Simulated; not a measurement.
Te2Mo: space group R-3m (No. 166), a = 3.502 Å, b = 3.502 Å, c = 21.206 Å, α = 90.00°, β = 90.00°, γ = 120.00°. The structure is a calculation's input; it may be strained or unrelaxed. It was generated, so it need not be a known form of this composition. Forms under 0.4 % of the area are left out.

Q: Estimate the growth shape by the BFDH rule (face distance proportional to 1/d, absences counted).

A: The forms computed, by share of the surface:

```
 form  faces  d (Å)  share of area (%)
{003}      2  7.069               51.2
{101}      6  3.002               32.9
{012}      6  2.916               15.9
```

The crystal is plate-like. Widths along a, b and c stand as 1.00 : 1.00 : 0.36.

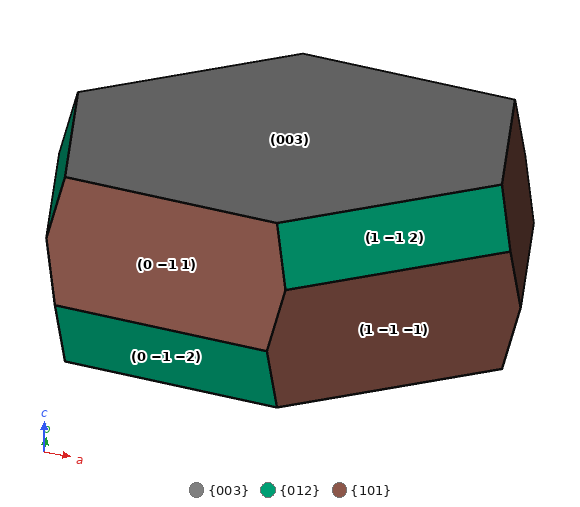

The computed shape, faces indexed. The rule is geometric and ignores bonding and growth conditions.

The PBE dynamics run behind this (3 atoms in its input) needed 68 s on 4 threads of Arm Neoverse N1, with a peak memory of 0.41 GiB. The host was shared, and the program was a development build.
